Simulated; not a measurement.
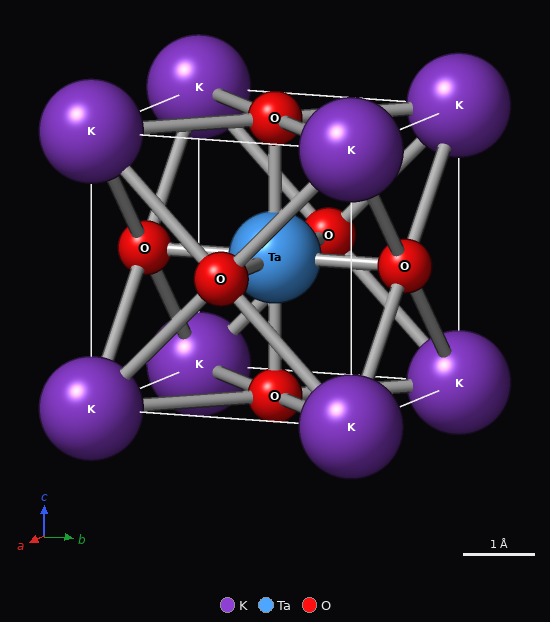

Fig. 1: The input geometry (ball-and-stick view of the cell of the calculation, seen slightly off an axis).

## Run report: KTaO3, single-point calculation

System: KTaO3 (5 atoms in the cell).
Method: DFT, PBE, plane waves, PAW, no spin polarisation.

The structure was built on a prototype by a generator; it need not be a known phase. The geometry comes from this level: r2SCAN. It belongs to a series of runs on one base structure; here: drawn settings.

Input
```yaml
crystal:
  lattice:
    - [3.9901311083, 0.0, 0.0]
    - [0.0, 3.9901311083, 0.0]
    - [0.0, 0.0, 3.9901311083]
  atoms:
    - { symbol: K, position: [0.0, 0.0, 0.0] }
    - { symbol: Ta, position: [0.5, 0.5, 0.5] }
    - { symbol: O, position: [0.5, 0.5, 0.0] }
    - { symbol: O, position: [0.5, 0.0, 0.5] }
    - { symbol: O, position: [0.0, 0.5, 0.5] }
kpoints:
  mp_grid: { grid: [6, 6, 6] }
hamiltonian:
  xc: pbe
scf:
  occupations: { method: fixed }
output:
  optics:
    e_range: [0.5, 20]
    de: 0.1
    sigma: 0.4
    scissors: 0
    scheme: gaussian
    bands: scf
```

Launch command:
```bash
dft run input.yaml --threads 4 --pin off --max-ram 5529MiB --backend cpu --events-out ev --progress --plain --runs-dir out
```

The program's output
```
Engine: dft, aarch64-unknown-linux-gnu
Pseudopotentials: kind: paw
Pseudopotential: K, paw, valence charge 9, recommended cutoff 420 eV (normal), K.paw
Pseudopotential: Ta, paw, valence charge 13, recommended cutoff 420 eV (normal), Ta.paw
Pseudopotential: O, paw, valence charge 6, recommended cutoff 420 eV (normal), O.paw
Functional definition: PBE
  parameter kappa = 0.804
  parameter beta = 0.06672455060314922
  exchange = pbe_x(kappa = kappa, mu = beta*pi^2/3)
  correlation = pbe_c(beta = beta)
Crystal: 5 atoms, lattice volume = 63.527 Å³
Basis set: ecut = 420 eV, 1237 PW (Γ)
Bands: 25, of which v1, the nominal top of the filled ones, is band 20 counted from 1 (19 counted from 0)
Symmetry: 48 space group operations
Space group: Pm-3m (ITA 221), of the structure as read, at distance tolerance 4.0e-5 Å
k-points: 20 of 216
Non-local potential: K, projectors of the file, l = 0: 3, l = 1: 2, l = 2: 2
Non-local potential: Ta, projectors of the file, l = 0: 3, l = 1: 2, l = 2: 2, l = 3: 1
Non-local potential: O, projectors of the file, l = 0: 2, l = 1: 2, l = 2: 1
PAW form: soft (Blöchl's): semilocal exchange-correlation on the pseudo side does not see the compensation charge
PAW one-centre angular grid: K, 110 points (default); XC on 64 Gauss nodes
PAW one-centre angular grid: Ta, 590 points (default); XC on 64 Gauss nodes
PAW one-centre angular grid: O, 110 points (default); XC on 64 Gauss nodes
Initial density: superposition of atomic densities (neutral atoms: chi_scale 0, normalization atom), corrected by the library's trained network
Initial wavefunctions: pseudopotential atomic-orbital guess
Functional: x = pbe(κ = 0.804, μ = 0.2195149727645171), c = pbe(β = 0.06672455060314922)
SCF iter   1: F=—  HF=-13178.200959 eV  |F-HF|=—  |Δ(HF+E_count)|=         —  Δρ=9.99e-4  dr2=2.10e-4  ethr=1.77e-3  ⟨swp⟩=4.5  Hψ=2113  notcnv=0  defer=49
preconditioner: auto → Resta (q_TF=auto, 2.526 Å⁻¹)  ε∞=4.7  [insulator: Δε(μ)=2.210 eV  Ē_g=13.236 eV  n_scr=18 (ndim 8)  ℏωp=25.5 eV  f_vac=0.016  ε∞_Penn≈4.7]
SCF iter   2: F=—  HF=-13178.201412 eV  |F-HF|=—  |Δ(HF+E_count)|=   4.52e-4  Δρ=5.16e-4  dr2=4.35e-5  ethr=5.26e-7  ⟨swp⟩=2.0  Hψ=1108  notcnv=0  defer=53
SCF iter   3: F=—  HF=-13178.201555 eV  |F-HF|=—  |Δ(HF+E_count)|=   1.43e-4  Δρ=2.55e-4  dr2=1.01e-5  ethr=1.09e-7  ⟨swp⟩=2.0  Hψ=678  notcnv=0  defer=43
SCF iter   4: F=—  HF=-13178.201606 eV  |F-HF|=—  |Δ(HF+E_count)|=   5.14e-5  Δρ=2.44e-5  dr2=2.68e-7  ethr=2.53e-8  ⟨swp⟩=2.0  Hψ=835  notcnv=0  defer=27
SCF iter   5: F=—  HF=-13178.201606 eV  |F-HF|=—  |Δ(HF+E_count)|=   1.81e-7  Δρ=6.80e-6  dr2=3.64e-8  ethr=6.70e-10  ⟨swp⟩=2.1  Hψ=729  notcnv=0  defer=20
SCF iter   6: F=—  HF=-13178.201606 eV  |F-HF|=—  |Δ(HF+E_count)|=   3.67e-9  Δρ=1.45e-6  dr2=1.28e-9  ethr=9.11e-11  ⟨swp⟩=2.2  Hψ=716  notcnv=0  defer=20
SCF iter   7: F=—  HF=-13178.201606 eV  |F-HF|=—  |Δ(HF+E_count)|=  2.69e-10  Δρ=2.08e-7  dr2=2.10e-11  ethr=3.20e-12  ⟨swp⟩=2.0  Hψ=756  notcnv=0  defer=20
SCF iter   8: F=-13178.201606 eV  HF=-13178.201606 eV  |F-HF|=5.46e-12  |Δ(HF+E_count)|=  2.36e-11  Δρ=3.35e-8  dr2=5.23e-13  ethr=1.00e-12  ⟨swp⟩=8.1  Hψ=1737  notcnv=0
SCF 1 converged in 8 iterations: F = -13178.201606 eV  dr2 = 5.23e-13
  greatest PAW one-centre occupation: 0.999 electrons in one spin orbital (limit 2), on the Ta atom at site 1 (counted from 0), in its partial waves of l = 0
```

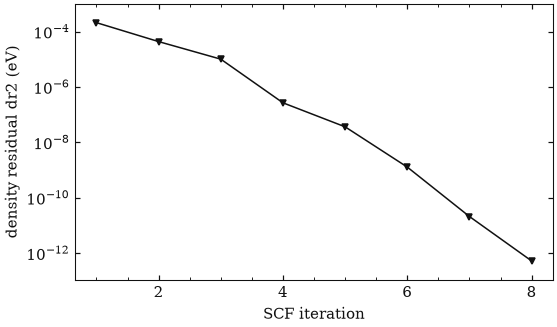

Fig. 2: Convergence of the self-consistent field: density residual dr2 against the SCF iteration. The residual falls at every step.

```
Optics k sum: 0 of 20 k-points
Optics k sum: 1 of 20 k-points
Optics k sum: 2 of 20 k-points
Optics k sum: 3 of 20 k-points
Optics k sum: 4 of 20 k-points
Optics k sum: 5 of 20 k-points
Optics k sum: 6 of 20 k-points
Optics k sum: 7 of 20 k-points
Optics k sum: 8 of 20 k-points
Optics k sum: 9 of 20 k-points
Optics k sum: 10 of 20 k-points
Optics k sum: 11 of 20 k-points
Optics k sum: 12 of 20 k-points
Optics k sum: 13 of 20 k-points
Optics k sum: 14 of 20 k-points
Optics k sum: 15 of 20 k-points
Optics k sum: 16 of 20 k-points
Optics k sum: 17 of 20 k-points
Optics k sum: 18 of 20 k-points
Optics k sum: 19 of 20 k-points
Optics k sum: 20 of 20 k-points
Optics k sum: 0 of 20 k-points
Optics k sum: 1 of 20 k-points
Optics k sum: 2 of 20 k-points
Optics k sum: 3 of 20 k-points
Optics k sum: 4 of 20 k-points
Optics k sum: 5 of 20 k-points
Optics k sum: 6 of 20 k-points
Optics k sum: 7 of 20 k-points
Optics k sum: 8 of 20 k-points
Optics k sum: 9 of 20 k-points
Optics k sum: 10 of 20 k-points
Optics k sum: 11 of 20 k-points
Optics k sum: 12 of 20 k-points
Optics k sum: 13 of 20 k-points
Optics k sum: 14 of 20 k-points
Optics k sum: 15 of 20 k-points
Optics k sum: 16 of 20 k-points
Optics k sum: 17 of 20 k-points
Optics k sum: 18 of 20 k-points
Optics k sum: 19 of 20 k-points
Optics k sum: 20 of 20 k-points
SCF converged after 8 iterations
Free energy (F): -13178.201606 eV
Harris-Foulkes:  -13178.201606 eV  (|F-HF|=5.46e-12)
Internal energy: -13178.201606 eV  (E = F + TS)
E sigma→0 (E₀):  -13178.201606 eV
Fermi energy:    8.770368 eV
--- Per-component energies (eV) ---
  E_band       = -252.640282
  E_kinetic    = 1146.516103
  E_local      = -2224.572127  (includes V_loc(G=0)·N_el)
  E_nonlocal   = 170.549605
  E_hartree    = 778.588085
  E_xc         = -576.174175
  E_vxc        = -652.961341  (∫ρ·V_xc dr)
  E_paw        = -9653.073888  (= ΣΔE_a)
  E_vpaw       = -249.356135  (= ΣTr[D̂ρ^β])
  E_aug_tail   = 0.007434  (compensation charges beyond the density's cutoff)
  E_ewald      = -2820.042644
  E_smearing   = -0.000000  (= −TS)
  E_closure    = -0.000000  (closes the sum)
  Σ components = -13178.201606   (vs F -13178.201606, Δ=0.00e0)
--- Band table (eV; the first three rows and the last of 20) ---
  k-point 0: bands = ["-58.7273", "-25.2474", "-25.2474", "-25.2474", "-18.5373", "-8.7512", "-8.0601", "-8.0601", "-2.0860", "-2.0860", "-2.0860", "6.3656", "6.3656", "6.3656", "7.7216", "7.7216", "7.7216", "8.1588", "8.1588", "8.1588", "10.9893", "10.9893", "10.9893", "15.3955", "15.5722"]
  k-point 1: bands = ["-58.7272", "-25.2700", "-25.2465", "-25.2465", "-18.5304", "-8.6830", "-8.0544", "-7.9049", "-2.0765", "-2.0765", "-2.0505", "5.6948", "6.3342", "6.3342", "7.3281", "7.3281", "7.4903", "7.6009", "8.0471", "8.0471", "11.0273", "11.7771", "11.7771", "15.5854", "15.8143"]
  k-point 2: bands = ["-58.7270", "-25.3146", "-25.2447", "-25.2447", "-18.5167", "-8.6451", "-8.0429", "-7.4394", "-2.0574", "-2.0574", "-1.9785", "4.1375", "6.2705", "6.2705", "6.7137", "6.7137", "6.8586", "7.3761", "7.9652", "7.9652", "11.1059", "13.1381", "13.1381", "15.6042", "16.6966"]
  k-point 19: bands = ["-58.7262", "-25.3277", "-25.3277", "-25.3277", "-18.4803", "-7.1216", "-7.1216", "-7.1216", "-2.3426", "-2.3426", "-2.3426", "3.2780", "3.4127", "3.4127", "4.8851", "4.8851", "4.8851", "8.7704", "8.7704", "8.7704", "15.2691", "15.2691", "15.2691", "17.6793", "17.6793"]
```

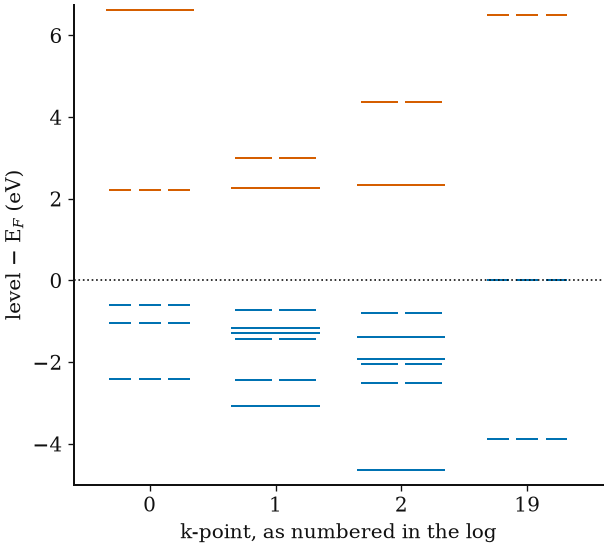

Fig. 3: Kohn–Sham levels near the Fermi level (dotted) at the few k-points that the log prints; levels within 0.02 eV of each other stand side by side. Among these points the highest filled and lowest empty levels are 2.22 eV apart, which is the gap on the mesh.

Results in brief

| quantity | value |
| --- | --- |
| outcome | converged |
| space group (tolerance 0.01 Å) | Pm-3m (221) |
| electrons treated | 40 |
| free energy | −13178.2016 eV |
| Fermi energy | 8.770 eV |
| gap on the k-point mesh | 2.22 eV |
| hardware | 4 threads of Arm Neoverse V1, 24 GiB of memory available, shared host |
| wall time | 3.6 s (CPU time 14 s) |
| peak memory | 0.47 GiB |

Remarks

Settings noted for this run: drawn settings. Spin–orbit coupling is left out, which matters for Ta.
